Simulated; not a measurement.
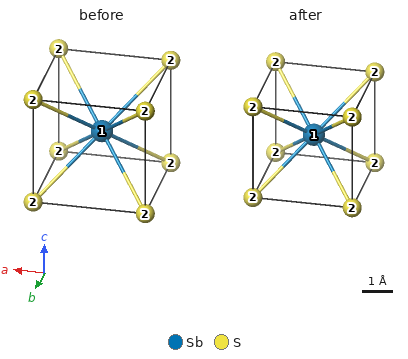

The structure of solid SbS (a generated structure, set up in Pm-3m) (coarse preliminary run) before (left) and after (right) a relaxation, at one scale.

The picture is a ball-and-stick view of the cell of the calculation, seen from a free direction.

The calculation used an electronic-structure code, DFT PBE, scalar-relativistic, plane waves, PAW.

The input:
```yaml
crystal:
  lattice:
    - [3.95739321, 0.0, 0.0]
    - [0.0, 3.95739321, 0.0]
    - [0.0, 0.0, 3.95739321]
  atoms:
    - { symbol: Sb, position: [0.5, 0.5, 0.5] }
    - { symbol: S, position: [0.0, 0.0, 0.0] }
basis:
  ecutwfc: 420
kpoints:
  mp_grid: { grid: [4, 4, 4] }
hamiltonian:
  xc: pbe
scf:
  occupations: { method: gaussian, width: 0.1 }
  lower_state_search: "off"
output:
  forces: true
  stress: true
  eigenvalues: true
relax:
  adjacent_minimum: "off"
  f_tol: 0.04
  max_steps: 70
  cell: { stress_tol: 0.4 }
```

Run as
```bash
dft run input.yaml --threads 1 --pin off --max-ram 2560MiB --backend cpu --events-out ev --progress --plain --runs-dir out
```

**Describe what moved and what it gained.**

No atom moves by more than 0.005 Å relative to the cell. Cell: a = b = c 3.957 → 3.504 Å (−11.5 %). Volume −30.6 %. Among the contacts that change: Sb1–S2 3.427 → 3.035 Å. The space group stays Pm-3m (No. 221). After 4 accepted moves (5 points after the start) the energy has fallen by 1.010 eV per cell of the calculation. All forces vanish by symmetry, so only the cell relaxes. The pressure goes from −12.19 to 0.02 GPa. At 1 point the geometry stayed and the basis and grid were re-selected for the new cell (energy shift of 1.6 meV per cell of the calculation at most each time).

Limits of the set-up: the k-point mesh may be coarse for a cell with partly filled bands.

Timing: the PBE cell relaxation behind this (2 atoms in its input) took 10 s of wall time on one thread of AMD EPYC (Zen 3), with a peak memory of 0.32 GiB. The host was shared, so the time is rough. The program was a development build.
